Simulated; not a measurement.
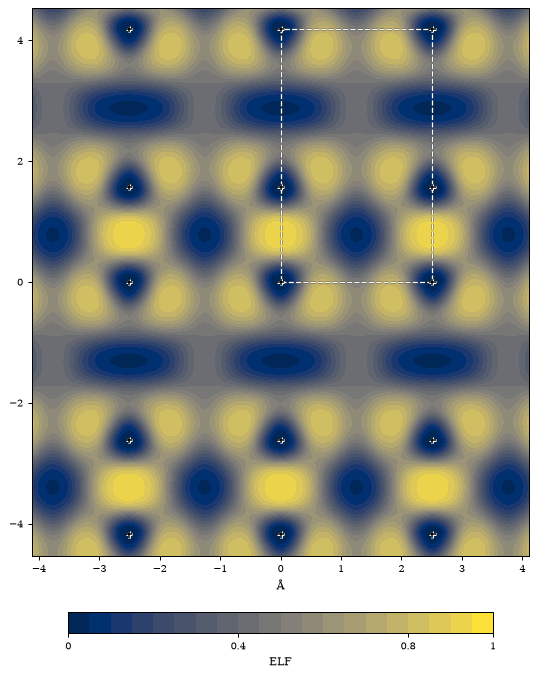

The ELF on a plane through atoms (crosses mark nuclei in the plane).

Computed with an electronic-structure code, DFT, PBE, plane waves (420 eV) with PAW, scalar-relativistic.

Candidates:
A. In, a = 3.40 Å, b = 3.40 Å, c = 11.03 Å, α = 90.00°, β = 90.00°, γ = 120.00°. Space group P6₃/mmc; set up as In, dhcp; a generated structure, not necessarily the stable one; a base cell at its own volume.
B. Ir, a = 2.74 Å, b = 2.74 Å, c = 8.95 Å, α = 90.00°, β = 90.00°, γ = 120.00°. Space group P6₃/mmc; set up as Ir, dhcp; a generated structure, not necessarily the stable one; computed without spin polarisation.
C. C, a = 2.51 Å, b = 2.51 Å, c = 4.18 Å, α = 90.00°, β = 90.00°, γ = 120.00°. Space group P6₃/mmc; set up as C, lonsdaleite; a base cell at its own volume.

Which system is this?

Candidate C: C on the (010) plane of the conventional cell, which holds C. C–C (1.57 Å): the ELF peaks at about 0.95 between the atoms, as expected for localised, covalent bonding.

Run times: 3 timed runs behind this (inputs of 4 atoms) took 2.4 to 23 s of wall time each, on one thread of Intel Xeon Platinum 8259CL (Skylake/Cascade Lake). The hosts were shared, and the program was a development build.
